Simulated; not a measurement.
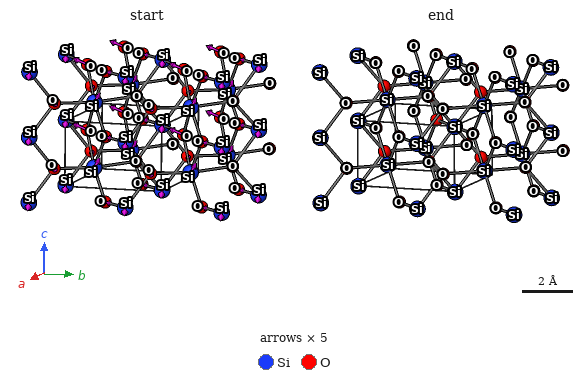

The structure of solid SiO2 (built on the MgH2-136 type type) before (left) and after (right) a relaxation, at one scale. The purple arrows give the displacements (the part carried along by the change of the cell is left out), 5 times their true length.

A ball-and-stick model of the cell of the calculation, repeated 2 × 2 × 2 with one cell outlined, seen slightly off an axis.

Case: shaken.

Theory: DFT, PBEsol, plane waves, PAW. Set-up: plane-wave cutoff 420 eV; k-point mesh 4 × 4 × 6; occupations fermi dirac; smearing width 0.05 eV; no spin polarisation; cell and atoms relaxed; force threshold 0.01 eV/Å; at most 120 steps.

Q: What changed between the two?

A: An O atom moves most relative to the cell: 0.15 Å roughly along [0 −2 1]. Largest moves by element: O 0.15 Å, Si 0.10 Å. Cell: a 4.174 → 4.194 Å (+0.5 %), b 4.199 → 4.194 Å (−0.1 %), c 2.678 → 2.679 Å (0.0 %), α 88.9° → 90.0°, β 90.8° → 90.0°, γ 89.2° → 90.0°. Volume +0.4 %. Near-neighbour distances that change, for instance: O–Si 2.018 → 1.815 Å, O–Si 1.674 → 1.766 Å, O–Si 1.846 → 1.766 Å, O–Si 1.736 → 1.815 Å. Among the angles between lasting bonds that change: O–Si–O 82.2° → 90.0°, O–Si–O 173.2° → 180.0°, O–Si–O 173.7° → 180.0°. The space group (tolerance 0.01 Å) goes from P1 (No. 1) to P4_2/mnm (No. 136). After 5 accepted moves (7 points after the start) the energy has fallen by 95.8 meV per atom. Largest force component: 3 eV/Å at the start, 0.001 eV/Å at the end. Pressure: 8.83 GPa at the start and 0.00 GPa at the end. The SCF was repeated twice at an unchanged geometry on a basis and grid sized afresh for the cell, which shifted the energy by 0.4 meV per atom at most. The run took 25 s on 2 threads of Arm Neoverse V1 (shared host), peak memory 0.36 GiB.
